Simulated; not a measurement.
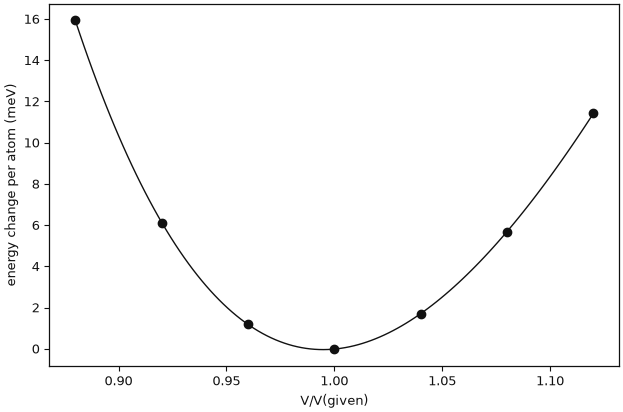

The plot gives the computed energy change per atom against V/V(given) for Mg, space group Fd-3m (No. 227).

Cell as given: a = 5.045 Å, b = 5.045 Å, c = 5.045 Å, α = 60.00°, β = 60.00°, γ = 60.00°; 2 atoms.

Method: plane-wave DFT, scalar-relativistic PAW made under PBE with cores redone for the functional, no dispersion; the given relaxed cell is scaled uniformly, energy at zero smearing counts from the unscaled cell, pressure at the given Fermi-Dirac smearing is positive in compression. Level: BLYP, no spin polarisation.

```json
{"setting": "wave cutoff", "value": "420 eV"}
{"setting": "smearing width", "value": "0.1 eV"}
{"setting": "k mesh", "value": "9×9×9"}
```

V(given) is 45.41 Å³/atom.

Question: What equilibrium volume and bulk modulus follow from the curve?

Answer: A third-order Birch–Murnaghan fit gives V0 = 45.17 Å³/atom, B0 = 6.58 GPa and B′ = 5.3.

The computed values:

```csv
V/V(given),energy change per atom (meV)
0.88,15.93
0.92,6.11
0.96,1.19
1.00,0.00
1.04,1.70
1.08,5.66
1.12,11.42
```

Run times: 7 timed runs behind this (BLYP equation of state; inputs of 2 atoms) took 1.1 to 1.6 s of wall time each (median 1.3 s), on 2 threads (processor not recorded). The program was a development build.
